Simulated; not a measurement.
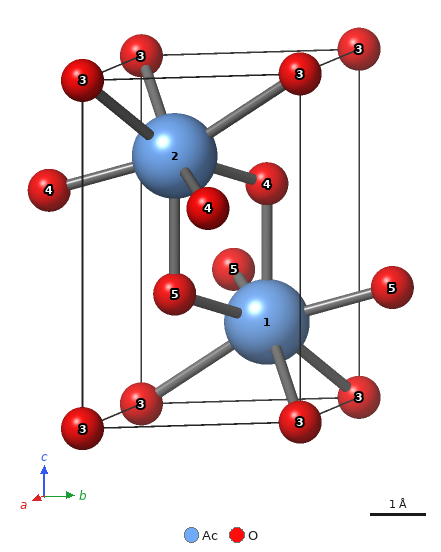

The starting point is crystalline Ac$_{2}$O$_{3}$ (built on the La2O3 type). A ball-and-stick model of the cell of the calculation, seen slightly off an axis.

Computed with DFT PBE, scalar-relativistic, plane waves, PAW. Set-up: plane-wave cutoff 600 eV; k-point mesh 6 × 6 × 4; occupations gaussian; smearing width 0.05 eV; no spin polarisation.

Now this is done to it. The cell is strained by +1.0 % along [1 −3 0], −1.0 % along [3 2 0], none along the third axis (volume 0.0 %), the atoms keeping their fractional coordinates. No relaxation follows.

The input:
```yaml
crystal:
  lattice:
    - [4.0998335948, -0.0409983361, 0.0]
    - [-2.0854223977, 3.5710592124, 0.0]
    - [0.0, 0.0, 6.3823856843]
  atoms:
    - { symbol: Ac, position: [0.3333333333, 0.6666666667, 0.246791107] }
    - { symbol: Ac, position: [0.6666666667, 0.3333333333, 0.753208893] }
    - { symbol: O, position: [0.0, 0.0, 0.0] }
    - { symbol: O, position: [0.3333333333, 0.6666666667, 0.6434769444] }
    - { symbol: O, position: [0.6666666667, 0.3333333333, 0.3565230556] }
basis:
  ecutwfc: 600
  ecutrho_ratio: 5
kpoints:
  mp_grid: { grid: [6, 6, 4] }
hamiltonian:
  xc: pbe
scf:
  occupations: { method: gaussian, width: 0.05 }
output:
  forces: true
  stress: true
  eigenvalues: true
```

Launched with:
```bash
dft run input.yaml --threads 4 --pin off --max-ram 8192MiB --backend cpu --events-out ev --progress --plain --runs-dir out
```

Question: What does the calculation give for the changed structure?

Answer: Near-neighbour distances before and after: Ac–O 2.468 → 2.449 to 2.488 Å, Ac–O 2.843 → 2.826 to 2.860 Å. The space group (tolerance 0.01 Å) goes from P-3m1 (No. 164) to P-1 (No. 2). Energy change: +1.4 meV per atom. Pressure: 0.0 GPa before, 0.0 GPa after. The principal stresses (compression positive) are 1.3 GPa roughly along [3 2 0], −1.2 GPa roughly along [1 −3 0], none along the third axis. The largest forces, 0.13 eV/Å, act on Ac1 and Ac2; on Ac1 it points along +a. The gap on the k-mesh goes from 3.52 to 3.49 eV.

Wall-clock times with 5 atoms in the input: PBE single point, 8.7 s; PBE fixed-volume relaxation, 11 s. They ran on 4 threads of AMD EPYC 7R43 (Zen 3). The times give a sense of scale, and aren't a controlled comparison. The hosts were shared, and the program was a development build.
